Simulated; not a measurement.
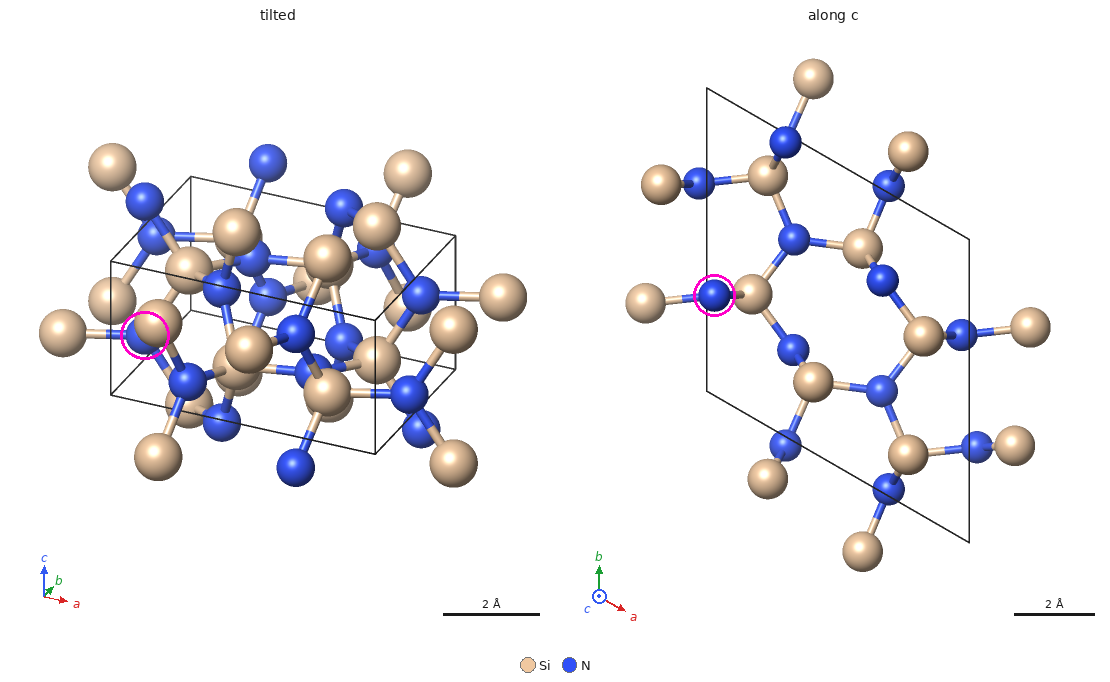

Crystal structure, ball-and-stick style, seen slightly off an axis and along the c axis. Lines trace the edges of the unit cell. Bonded neighbours in the next cells are drawn too.

The composition is Si$_{3}$N$_{4}$.

**How is Si coordinated?**

Each Si has four N in a tetrahedral arrangement at about 1.7 to 1.8 Å.

**What is the topology of the bonding, in broad terms?**

The bonds build a three-dimensional framework.

Origin of the cell: a structure as deposited in the Crystallography Open Database. The cell was then strained or its atoms displaced on purpose. It was run through an electronic-structure code as a DFT input.

At this level of theory the cell isn't at rest (compressed, at 6 GPa and force components up to 1.8 eV/Å), so its distances can differ from those at equilibrium, the more so the softer the solid.

Time and hardware: the run behind this (14 atoms in its input) needed 21 s of wall time on one thread of AMD EPYC 9R45 (Zen 5). The host was shared, so the time is rough. The program was a development build.
